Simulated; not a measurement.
## Run report: Ni$_{2}$Si, field-gradient calculation (part 3 of 3)

The same run, continued: Ni$_{2}$Si (Pnma, 12 atoms in the cell); DFT, r2SCAN, plane-wave PAW, default files, scalar-relativistic, spin-polarised; cutoff 500 eV, 9×12×6 k-mesh, Fermi–Dirac smearing of 0.05 eV, collinear spins. It belongs to a series of runs on one base structure; here: functional r2SCAN at the relaxed positions.

Geometry of the input (Å; fractional positions):
```
4.9900  0.0000  0.0000
0.0000  3.7200  0.0000
0.0000  0.0000  7.0600
Si 0.2888  0.2500  0.3858
Si 0.2112  0.7500  0.8858
Si 0.7888  0.2500  0.1142
Si 0.7112  0.7500  0.6142
Ni 0.9588  0.2500  0.7948
Ni 0.5412  0.7500  0.2948
Ni 0.4588  0.2500  0.7052
Ni 0.0412  0.7500  0.2052
Ni 0.3298  0.2500  0.0603
Ni 0.1702  0.7500  0.5603
Ni 0.8298  0.2500  0.4397
Ni 0.6702  0.7500  0.9397
```

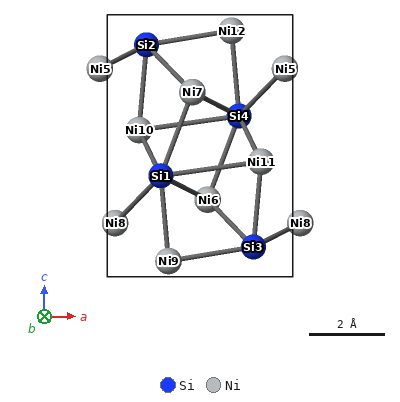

*The input geometry (ball-and-stick view of the cell of the calculation, along the b axis; atoms are numbered from 1 in the order of the input).*

What the program printed, continued:
```
  k-point 2 ↑: bands = ["-90.1614", "-90.1612", "-90.1563", "-90.1563", "-89.9968", "-89.9967", "-89.9896", "-89.9896", "-49.1529", "-49.1519", "-49.1468", "-49.1449", "-49.1128", "-49.1078", "-49.0837", "-49.0798", "-49.0629", "-49.0615", "-49.0339", "-49.0327", "-48.9979", "-48.9973", "-48.9964", "-48.9959", "-48.9423", "-48.9402", "-48.9029", "-48.9025", "-48.8782", "-48.8747", "-48.8378", "-48.8376", "4.0850", "5.0531", "7.9279", "8.4949", "10.1930", "10.7386", "10.8612", "11.4943", "12.0290", "12.2024", "12.3877", "12.5307", "12.8637", "12.8725", "12.9231", "13.2462", "13.2793", "13.4018", "13.4427", "13.5639", "13.9233", "14.1058", "14.1699", "14.2449", "14.3229", "14.4368", "14.7118", "14.7624", "14.8683", "14.8780", "15.0533", "15.0778", "15.1354", "15.2744", "15.3099", "15.3264", "15.3627", "15.4880", "15.4907", "15.6415", "15.7208", "15.7317", "15.8622", "16.0334", "16.0434", "16.1695", "16.6869", "16.7006", "16.9153", "18.0508", "18.2893", "18.4169", "20.4487", "20.5255", "21.2238", "21.4210", "21.4767", "21.9066", "22.4475", "23.5920", "23.7437", "24.0104", "24.1453", "24.4268", "24.8753", "25.0751", "25.7519", "25.8949", "25.9794", "27.2209", "27.3061", "27.5757"]
  k-point 139 ↓: bands = ["-90.1587", "-90.1587", "-90.1587", "-90.1587", "-89.9939", "-89.9939", "-89.9926", "-89.9926", "-49.1501", "-49.1501", "-49.1493", "-49.1493", "-49.1010", "-49.1010", "-49.1002", "-49.1002", "-49.0505", "-49.0505", "-49.0503", "-49.0503", "-48.9918", "-48.9918", "-48.9908", "-48.9908", "-48.9216", "-48.9216", "-48.9149", "-48.9149", "-48.8632", "-48.8632", "-48.8573", "-48.8573", "7.2494", "7.2494", "7.5911", "7.5911", "9.4140", "9.4140", "9.8264", "9.8264", "12.2984", "12.2984", "12.5954", "12.5954", "12.8826", "12.8826", "12.9100", "12.9100", "13.5177", "13.5177", "13.5816", "13.5816", "13.9657", "13.9657", "14.0514", "14.0514", "14.3750", "14.3750", "14.4355", "14.4355", "14.7673", "14.7673", "14.7853", "14.7853", "15.0021", "15.0021", "15.0135", "15.0135", "15.2473", "15.2473", "15.2903", "15.2903", "15.5291", "15.5291", "15.6359", "15.6359", "16.2770", "16.2770", "16.3692", "16.3692", "17.3165", "17.3165", "17.8262", "17.8262", "19.7702", "19.7702", "19.9420", "19.9420", "22.1418", "22.1418", "22.9427", "22.9427", "23.9790", "23.9790", "24.8309", "24.8309", "26.9798", "26.9798", "27.6736", "27.6736", "28.0651", "28.0651", "28.1997", "28.1997"]
--- Löwdin populations: 12 sites ---
  site symbol       q [e]    m [muB]
     0     Si      4.4245    -0.0000
     1     Si      4.4245    -0.0000
     2     Si      4.4245    -0.0000
     3     Si      4.4245    -0.0000
     4     Ni     17.5637    -0.0000
     5     Ni     17.5637    -0.0000
     6     Ni     17.5637    -0.0000
     7     Ni     17.5637    -0.0000
     8     Ni     17.5621    -0.0000
     9     Ni     17.5621    -0.0000
    10     Ni     17.5621    -0.0000
    11     Ni     17.5621    -0.0000
  spilling = 0.011242 (of n_electrons = 160.000000)
```

File populations.tsv:
```
# site	symbol	l	j	q_up	q_dn
# orbitals = lowdin
# n_electrons = 160.000000
# spilling = 0.011242
0	Si	0_3S	-	0.673670	0.673671
0	Si	1_3P	-	1.538566	1.538567
1	Si	0_3S	-	0.673670	0.673671
1	Si	1_3P	-	1.538566	1.538567
2	Si	0_3S	-	0.673670	0.673671
2	Si	1_3P	-	1.538566	1.538567
3	Si	0_3S	-	0.673670	0.673671
3	Si	1_3P	-	1.538566	1.538567
4	Ni	0_3S	-	0.995395	0.995395
4	Ni	0_4S	-	0.304286	0.304285
4	Ni	1_3P	-	2.997843	2.997843
4	Ni	2_3D	-	4.484323	4.484334
5	Ni	0_3S	-	0.995395	0.995395
5	Ni	0_4S	-	0.304286	0.304285
5	Ni	1_3P	-	2.997843	2.997843
5	Ni	2_3D	-	4.484323	4.484334
6	Ni	0_3S	-	0.995395	0.995395
6	Ni	0_4S	-	0.304286	0.304285
6	Ni	1_3P	-	2.997843	2.997843
6	Ni	2_3D	-	4.484323	4.484334
7	Ni	0_3S	-	0.995395	0.995395
7	Ni	0_4S	-	0.304286	0.304285
7	Ni	1_3P	-	2.997843	2.997843
7	Ni	2_3D	-	4.484323	4.484334
8	Ni	0_3S	-	0.994317	0.994317
8	Ni	0_4S	-	0.305541	0.305541
8	Ni	1_3P	-	2.997138	2.997138
8	Ni	2_3D	-	4.484068	4.484071
9	Ni	0_3S	-	0.994317	0.994317
9	Ni	0_4S	-	0.305541	0.305541
9	Ni	1_3P	-	2.997138	2.997138
9	Ni	2_3D	-	4.484068	4.484071
10	Ni	0_3S	-	0.994317	0.994317
10	Ni	0_4S	-	0.305541	0.305541
10	Ni	1_3P	-	2.997138	2.997138
10	Ni	2_3D	-	4.484068	4.484071
11	Ni	0_3S	-	0.994317	0.994317
11	Ni	0_4S	-	0.305541	0.305541
11	Ni	1_3P	-	2.997138	2.997138
11	Ni	2_3D	-	4.484068	4.484071
```

File rho_z.tsv:
```
# z_ang	rho[e/angstrom^3]	rho_spin[e/angstrom^3]
# format = dft-planar-average/11
# lattice	4.990000000	0.000000000	0.000000000
# lattice	0.000000000	3.720000000	0.000000000
# lattice	0.000000000	0.000000000	7.060000000
# sites	12
# site	14	1.440868409	0.930000000	2.724019151
# site	14	1.054131591	2.790000000	6.254019151
# site	14	3.935868409	0.930000000	0.805980849
# site	14	3.549131591	2.790000000	4.335980849
# site	28	4.784219137	0.930000000	5.611381965
# site	28	2.700780863	2.790000000	2.081381965
# site	28	2.289219137	0.930000000	4.978618035
# site	28	0.205780863	2.790000000	1.448618035
# site	28	1.645709341	0.930000000	0.425958183
# site	28	0.849290659	2.790000000	3.955958183
# site	28	4.140709341	0.930000000	3.104041817
# site	28	3.344290659	2.790000000	6.634041817
0.000000	9.627190e-1	6.907446e-8
0.130741	1.086047e0	-1.831482e-8
0.261481	1.364194e0	-1.772451e-7
0.392222	1.557065e0	-2.373151e-7
0.522963	1.462672e0	-1.532383e-7
0.653704	1.139892e0	1.699308e-8
0.784444	8.253479e-1	1.505533e-7
0.915185	6.842283e-1	1.310297e-7
1.045926	7.610773e-1	-6.078519e-8
1.176667	1.036593e0	-3.932890e-7
1.307407	1.397146e0	-7.379890e-7
1.438148	1.624750e0	-9.296503e-7
1.568889	1.596575e0	-9.221240e-7
1.699630	1.464887e0	-8.240560e-7
1.830370	1.464887e0	-8.240560e-7
1.961111	1.596575e0	-9.221240e-7
2.091852	1.624750e0	-9.296503e-7
2.222593	1.397146e0	-7.379890e-7
2.353333	1.036593e0	-3.932890e-7
2.484074	7.610773e-1	-6.078519e-8
2.614815	6.842283e-1	1.310297e-7
2.745556	8.253479e-1	1.505533e-7
2.876296	1.139892e0	1.699308e-8
3.007037	1.462672e0	-1.532383e-7
3.137778	1.557065e0	-2.373151e-7
3.268519	1.364194e0	-1.772451e-7
3.399259	1.086047e0	-1.831482e-8
3.530000	9.627190e-1	6.907446e-8
3.660741	1.086047e0	-1.831482e-8
3.791481	1.364194e0	-1.772451e-7
3.922222	1.557065e0	-2.373151e-7
4.052963	1.462672e0	-1.532383e-7
4.183704	1.139892e0	1.699308e-8
4.314444	8.253479e-1	1.505533e-7
4.445185	6.842283e-1	1.310297e-7
4.575926	7.610773e-1	-6.078519e-8
4.706667	1.036593e0	-3.932890e-7
4.837407	1.397146e0	-7.379890e-7
4.968148	1.624750e0	-9.296503e-7
5.098889	1.596575e0	-9.221240e-7
5.229630	1.464887e0	-8.240560e-7
5.360370	1.464887e0	-8.240560e-7
5.491111	1.596575e0	-9.221240e-7
5.621852	1.624750e0	-9.296503e-7
5.752593	1.397146e0	-7.379890e-7
5.883333	1.036593e0	-3.932890e-7
6.014074	7.610773e-1	-6.078519e-8
6.144815	6.842283e-1	1.310297e-7
6.275556	8.253479e-1	1.505533e-7
6.406296	1.139892e0	1.699308e-8
6.537037	1.462672e0	-1.532383e-7
6.667778	1.557065e0	-2.373151e-7
6.798519	1.364194e0	-1.772451e-7
6.929259	1.086047e0	-1.831482e-8
```

Summary:

| quantity | value |
| --- | --- |
| outcome | converged |
| space group (tolerance 0.01 Å) | Pnma (62) |
| electrons treated | 160 |
| free energy | −49324.9066 eV |
| Fermi energy | 17.054 eV |
| net moment of the cell | 0.00 μB |
| integrated absolute moment | 0.00 μB |
| pressure | −5.14 GPa |
| field gradient V_zz (10²¹ V/m²) | Si 3.04, Si 3.04, Si 3.04, Si 3.04, Ni −2.18, Ni −2.18, Ni −2.18, Ni −2.18 (the first 8 of 12 sites) |
| largest force (length of the vector) | 0.034 eV/Å |
| hardware | 4 threads of Arm Neoverse V2, 24 GiB of memory available, shared host |
| wall time | 5.7 min (CPU time 23 min) |
| peak memory | 3.3 GiB |

Notes:

The program warns: starting moments were lost or changed; no lower state was ruled out. The cell is under a tension of 5.1 GPa at this level, so it is not at its volume of zero pressure.
